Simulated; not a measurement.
**Run report: Al₃GaN₄, band-structure calculation (part 1 of 2)**

- system: Al₃GaN₄ (Cm, 8 atoms in the cell)
- method: DFT, HSE06, plane waves, PAW, no spin polarisation (unnamed code)

The structure was built on a prototype by a generator; it need not be a known phase. The geometry comes from this level: r2SCAN.

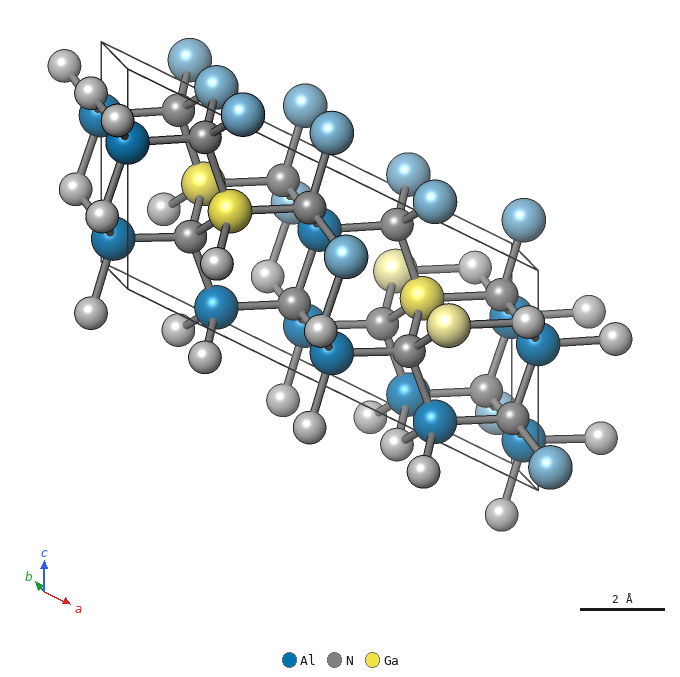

*The structure (ball-and-stick view of the cell 2 times as large as that of the calculation, set on its symmetry axes, seen slightly off an axis; neighbours outside the cell are drawn fainter). An atom can appear more than once, as a periodic image.*

Near neighbours in the periodic cell (some may lie outside the picture): Al has 4 N at 1.88 to 1.91 Å; N has 3 Al at 1.89 to 1.90 Å and 1 Ga at 1.94 to 1.95 Å; N has 4 Al at 1.90 to 1.91 Å; Ga has 4 N at 1.93 to 1.95 Å; N has 2 Al at 1.88 to 1.89 Å and 2 Ga at 1.93 Å.

## The input
```yaml
crystal:
  lattice:
    - [5.7183327145, -1.5626741316, -0.0291830783]
    - [5.7183327145, 1.5626741316, -0.0291830783]
    - [-2.5346296041, 0.0, 4.7797275683]
  atoms:
    - { symbol: Al, position: [0.000224299, 0.000224299, 0.3341206917] }
    - { symbol: Al, position: [0.2513558501, 0.2513558501, 0.9178269416] }
    - { symbol: "N", position: [0.8116794606, 0.8116794606, 0.1385861937] }
    - { symbol: "N", position: [0.0619429973, 0.0619429973, 0.7278334459] }
    - { symbol: Al, position: [0.5026442902, 0.5026442902, 0.8352273208] }
    - { symbol: Ga, position: [0.7505460491, 0.7505460491, 0.4177584601] }
    - { symbol: "N", position: [0.3148044649, 0.3148044649, 0.6544674794] }
    - { symbol: "N", position: [0.5568025886, 0.5568025886, 0.2241794667] }
kpoints:
  mp_grid: { grid: [6, 6, 4] }
  band_path:
    path:
      - [0.0, 0.0, 0.0]
      - [-0.2740497409, 0.2740497409, 0.0]
      - [0.2740497409, 0.7259502591, 0.0]
      - [0.5, 0.5, 0.0]
      - [0.5, 0.5, -0.5]
      - [0.2500028411, 0.7499971589, -0.5]
      - [-0.2500028411, 0.2500028411, -0.5]
      - [0.0, 0.0, -0.5]
      - [0.0, 0.5, -0.5]
    npoints: 1
hamiltonian:
  xc: hse06
scf:
  occupations: { method: fixed }
  n_extra_bands: 6
output:
  forces: true
  stress: true
  eigenvalues: true
```

Run on 4 threads of AMD EPYC (Zen 3), 32 GiB of memory available, shared host.

Run as:
```bash
dft run input.yaml --threads 4 --pin off --max-ram 6451MiB --backend cpu --events-out ev --progress --plain --runs-dir out
```

## Log
```
Warning: output.stress: scf.convergence.dr2_threshold = 1e-7 eV (the SCF's general default) is looser than the 8e-10 eV advised for a printed stress (1e-10 eV for each atom of the cell: 8). What an SCF threshold leaves in a stress goes as its square root, and in the free energy as the threshold itself, and one threshold admits the most on a small cell: of the crystals measured, under no hybrid functional and no lock of the moments, on runs that ended without the residual-converged pass, on stresses that held no estimate of that error, the worst erred by over 100 MPa in a component at 1e-7 eV an atom and by under 5 at 1e-10. Set scf.convergence.dr2_threshold to 8e-10 eV or tighter. The threshold is an SCF's pass mark: one that does not reach it within its budget of iterations ends unconverged, or closes short of it on a stop that the run arms, and scf.convergence.dr2_threshold's page says what that costs each kind of run
Warning: output.stress: scf.exx.energy_threshold = 1e-6 eV is looser than the 8e-8 eV advised for a stress under a hybrid functional (1e-8 eV for each atom of the cell: 8). Every SCF of the exchange loop can meet its threshold on dr2 while the loop round them stops early: no threshold on dr2 bounds what that leaves in the stress. Set scf.exx.energy_threshold to 8e-8 eV or tighter. The threshold is the loop's pass mark: a loop that does not reach it within its budget of cycles ends unconverged, and scf.exx.energy_threshold's page has the law
scf.n_extra_bands = 6 over 21 filled bands (N_el = 42.0): the run solves 27 bands
Engine: dft, x86_64-unknown-linux-gnu
Pseudopotentials: kind: paw
Pseudopotential: Al, paw, valence charge 3, recommended cutoff 420 eV (normal), Al.paw
Pseudopotential: N, paw, valence charge 5, recommended cutoff 420 eV (normal), N.paw
Pseudopotential: Ga, paw, valence charge 13, recommended cutoff 420 eV (normal), Ga.paw
Functional definition: HSE06
  parameter a = 0.25
  parameter omega = 0.11/bohr
  exchange = pbe_x - a*pbe_x_sr(omega) + a*exact_x_sr(omega)
  correlation = pbe_c
davidson cushion auto → on  (no smearing: the cushion is to keep the highest requested band from converging to the state above it; pin scf.eigensolver.cushion to override)
Crystal: 8 atoms, lattice volume = 85.191 Å³
Basis set: ecut = 420 eV, 1673 PW (Γ), exchange–correlation on 80×80×80 points (8 copies of the dense FFT grid, shifted against one another)
Bands: 27, of which v1, the nominal top of the filled ones, is band 21 counted from 1 (20 counted from 0)
Symmetry: 2 space group operations
Space group: Cm (ITA 8), of the structure as read, at distance tolerance 4.4e-5 Å
k-points: 47 of 144 (time reversal used)
Non-local potential: Al, projectors of the file, l = 0: 2, l = 1: 2, l = 2: 1
Non-local potential: N, projectors of the file, l = 0: 2, l = 1: 2, l = 2: 1
Non-local potential: Ga, projectors of the file, l = 0: 2, l = 1: 2, l = 2: 3, l = 3: 1
PAW form: soft (Blöchl's): semilocal exchange-correlation on the pseudo side does not see the compensation charge
PAW frozen core: Al, regenerated for the run's functional, and the local potential with it (the file was generated under x = pbe(κ = 0.804, μ = 0.2195149727645171), c = pbe(β = 0.06672455060314922))
PAW frozen core: N, regenerated for the run's functional, and the local potential with it (the file was generated under x = pbe(κ = 0.804, μ = 0.2195149727645171), c = pbe(β = 0.06672455060314922))
PAW frozen core: Ga, regenerated for the run's functional, and the local potential with it (the file was generated under x = pbe(κ = 0.804, μ = 0.2195149727645171), c = pbe(β = 0.06672455060314922))
PAW one-centre angular grid: Al, 110 points (default); XC on 64 Gauss nodes
PAW one-centre angular grid: N, 110 points (default); XC on 64 Gauss nodes
PAW one-centre angular grid: Ga, 590 points (default); XC on 64 Gauss nodes
Initial density: superposition of atomic densities (neutral atoms: chi_scale 0, normalization atom), corrected by the library's trained network
Initial wavefunctions: pseudopotential atomic-orbital guess
Functional: x = pbe(κ = 0.804, μ = 0.2195149727645171), c = pbe(β = 0.06672455060314922), warm-up for x = pbe(κ = 0.804, μ = 0.2195149727645171) + 0.25 (exact − pbe) at short range (hse, ω = 0.20786987370883472 Å⁻¹), c = pbe(β = 0.06672455060314922); HSE06 as pw.x's `hse` composes it (authors' and Libxc's form: `xc: wpbeh`)
SCF iter   1: F=—  HF=-6940.587808 eV  |F-HF|=—  |Δ(HF+E_count)|=         —  Δρ=1.41e-3  dr2=3.36e-3  ethr=1.77e-3  ⟨swp⟩=8.6  Hψ=6799  notcnv=0
preconditioner: auto → none  [insulator: Δε(μ)=3.532 eV  Ē_g=14.133 eV  n_scr=20 (ndim 8)  ℏωp=26.1 eV  f_vac=0.000]
SCF iter   2: F=-6940.587981 eV  HF=-6940.588628 eV  |F-HF|=6.48e-4  |Δ(HF+E_count)|=   8.21e-4  Δρ=1.27e-3  dr2=1.07e-3  ethr=7.99e-6  ⟨swp⟩=5.4  Hψ=4816  notcnv=0  defer=1
SCF 1 stopped early in 2 iterations: F = -6940.587981 eV  dr2 = 1.07e-3
  greatest PAW one-centre occupation: 0.995 electrons in one spin orbital (limit 2), on the Ga atom at site 5 (counted from 0), in its partial waves of l = 2
Initial density: handed on by an earlier stage of this run
Initial wavefunctions: those handed on with the density
Functional: x = pbe(κ = 0.804, μ = 0.2195149727645171) + 0.25 (exact − pbe) at short range (hse, ω = 0.20786987370883472 Å⁻¹), c = pbe(β = 0.06672455060314922); HSE06 as pw.x's `hse` composes it (authors' and Libxc's form: `xc: wpbeh`)
Exchange kernel: α = 0.2500, screened, ω = 0.2079 Å⁻¹, Wigner–Seitz truncation, v(0) = 1045.6818 eV·Å³, q-mesh 6×6×4, nearest image of the exchange supercell L = 18.75 Å, pair-density grid 24×24×24, without the augmentation charges, whose exchange is taken in its separable form by FFT convolution over the k-point mesh (sized by the pseudopotential files, 24×36×32 at the most), smooth part of the exact exchange by density-matrix convolution
Frozen-core exchange: fock
SCF iter   1: F=—  HF=-6942.510941 eV  |F-HF|=—  |Δ(HF+E_count)|=         —  Δρ=1.04e-2  dr2=3.84e-2  ethr=2.55e-5  ⟨swp⟩=7.5  Hψ=6053  notcnv=0
preconditioner: auto → none  [insulator: Δε(μ)=4.833 eV  Ē_g=16.536 eV  n_scr=20 (ndim 8)  ℏωp=26.1 eV  f_vac=0.000]
SCF iter   2: F=—  HF=-6942.493762 eV  |F-HF|=—  |Δ(HF+E_count)|=   1.72e-2  Δρ=3.29e-3  dr2=6.19e-3  ethr=2.55e-5  ⟨swp⟩=4.0  Hψ=4356  notcnv=0
SCF iter   3: F=—  HF=-6942.509157 eV  |F-HF|=—  |Δ(HF+E_count)|=   1.54e-2  Δρ=2.63e-3  dr2=2.55e-3  ethr=1.07e-5  ⟨swp⟩=4.0  Hψ=4273  notcnv=0
iter 4 solved again at ethr=5.66e-7 eV; its pass at ethr=5.80e-6 eV (dr2=2.38e-4 eV) is discarded
SCF iter   4: F=—  HF=-6942.508507 eV  |F-HF|=—  |Δ(HF+E_count)|=   6.50e-4  Δρ=8.33e-4  dr2=3.49e-4  ethr=5.66e-7  ⟨swp⟩=2.5  Hψ=5781  notcnv=0
SCF iter   5: F=—  HF=-6942.508472 eV  |F-HF|=—  |Δ(HF+E_count)|=   3.47e-5  Δρ=1.87e-4  dr2=4.68e-5  ethr=5.58e-7  ⟨swp⟩=3.0  Hψ=3623  notcnv=0
SCF iter   6: F=—  HF=-6942.508703 eV  |F-HF|=—  |Δ(HF+E_count)|=   2.31e-4  Δρ=1.69e-4  dr2=1.53e-5  ethr=6.80e-8  ⟨swp⟩=4.9  Hψ=4772  notcnv=0
SCF iter   7: F=-6942.508694 eV  HF=-6942.508697 eV  |F-HF|=2.78e-6  |Δ(HF+E_count)|=   6.09e-6  Δρ=4.47e-5  dr2=1.90e-6  ethr=3.55e-8  ⟨swp⟩=4.0  Hψ=3975  notcnv=0
SCF 2 stopped early in 7 iterations: F = -6942.508694 eV  dr2 = 1.90e-6
  Residual-converged pass: ⟨swp⟩=3.1  Hψ=3450  notcnv=0  max |occ|·‖R‖ = 6.5e-6 eV (tolerance 6.7e-6 eV)  dr2=1.94e-6  dr2_onsite=2.29e-7  max |Δocc| = 0.0e0
  greatest PAW one-centre occupation: 0.996 electrons in one spin orbital (limit 2), on the Ga atom at site 5 (counted from 0), in its partial waves of l = 2
hybrid outer 1: dexx = +1.790e-2 eV, tail = 4.05e-5 eV
Exchange kernel: α = 0.2500, screened, ω = 0.2079 Å⁻¹, Wigner–Seitz truncation, v(0) = 1045.6818 eV·Å³, q-mesh 6×6×4, nearest image of the exchange supercell L = 18.75 Å, pair-density grid 24×24×24, without the augmentation charges, whose exchange is taken in its separable form by FFT convolution over the k-point mesh (sized by the pseudopotential files, 24×36×32 at the most), smooth part of the exact exchange by density-matrix convolution
Frozen-core exchange: fock
SCF iter   1: F=—  HF=-6942.508378 eV  |F-HF|=—  |Δ(HF+E_count)|=         —  Δρ=4.74e-5  dr2=2.16e-6  ethr=4.83e-7  ⟨swp⟩=3.3  Hψ=3151  notcnv=0
preconditioner: auto → none  [insulator: Δε(μ)=4.888 eV  Ē_g=16.476 eV  n_scr=20 (ndim 8)  ℏωp=26.1 eV  f_vac=0.000]
SCF iter   2: F=—  HF=-6942.508378 eV  |F-HF|=—  |Δ(HF+E_count)|=   2.79e-8  Δρ=1.05e-5  dr2=1.46e-7  ethr=4.65e-9  ⟨swp⟩=5.0  Hψ=4650  notcnv=0
SCF iter   3: F=—  HF=-6942.508379 eV  |F-HF|=—  |Δ(HF+E_count)|=   7.86e-7  Δρ=1.18e-5  dr2=1.17e-7  ethr=1.37e-10  ⟨swp⟩=5.9  Hψ=4864  notcnv=0  defer=9
SCF iter   4: F=—  HF=-6942.508379 eV  |F-HF|=—  |Δ(HF+E_count)|=   2.72e-8  Δρ=3.79e-6  dr2=1.12e-8  ethr=1.37e-10  ⟨swp⟩=3.6  Hψ=3831  notcnv=0
SCF iter   5: F=—  HF=-6942.508379 eV  |F-HF|=—  |Δ(HF+E_count)|=   3.36e-9  Δρ=9.24e-7  dr2=1.93e-9  ethr=2.10e-11  ⟨swp⟩=3.1  Hψ=3278  notcnv=0
SCF iter   6: F=-6942.508379 eV  HF=-6942.508379 eV  |F-HF|=5.98e-10  |Δ(HF+E_count)|=   1.14e-8  Δρ=1.14e-6  dr2=9.34e-10  ethr=1.23e-12  ⟨swp⟩=6.7  Hψ=5411  notcnv=0  defer=66  reapply=3
SCF 3 converged in 6 iterations: F = -6942.508379 eV  dr2 = 9.34e-10
  Residual-converged pass: ⟨swp⟩=2.0  Hψ=2502  notcnv=0  max |occ|·‖R‖ = 6.8e-7 eV (tolerance 8.9e-7 eV)  dr2=9.33e-10  dr2_onsite=6.70e-11  max |Δocc| = 0.0e0
```

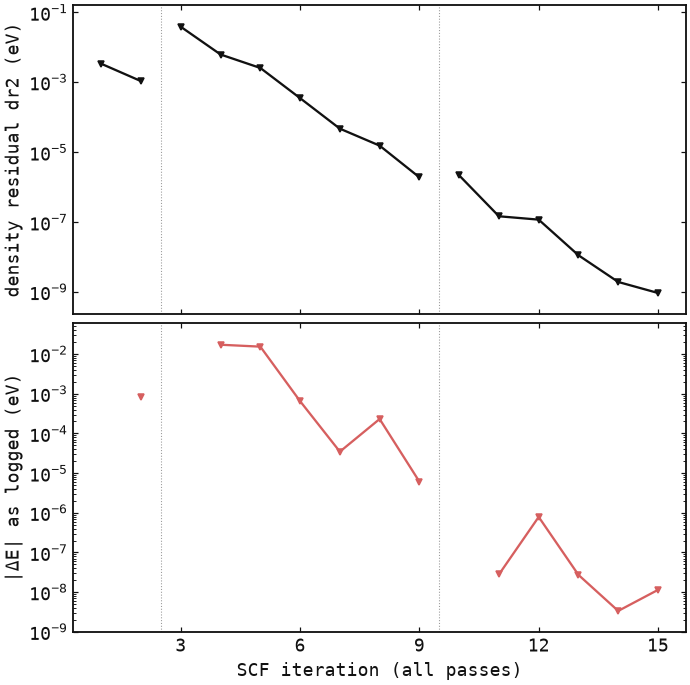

*Convergence of the self-consistent field: density residual dr2 and size of the energy change against the SCF iteration. The run starts with a semilocal functional; after that each stretch between dotted lines is one SCF of the hybrid functional between two exact rebuilds of the exchange operator by the outer loop. Early passes are stopped at a loose threshold.*

The passes take 2, 7 and 6 iterations.

Run time: the HSE06 single point behind this (8 atoms in its input) needed 4.7 min (wall time) on 4 threads of AMD EPYC 7R43 (Zen 3). The machine was shared with other jobs. The unnamed code was a development build.
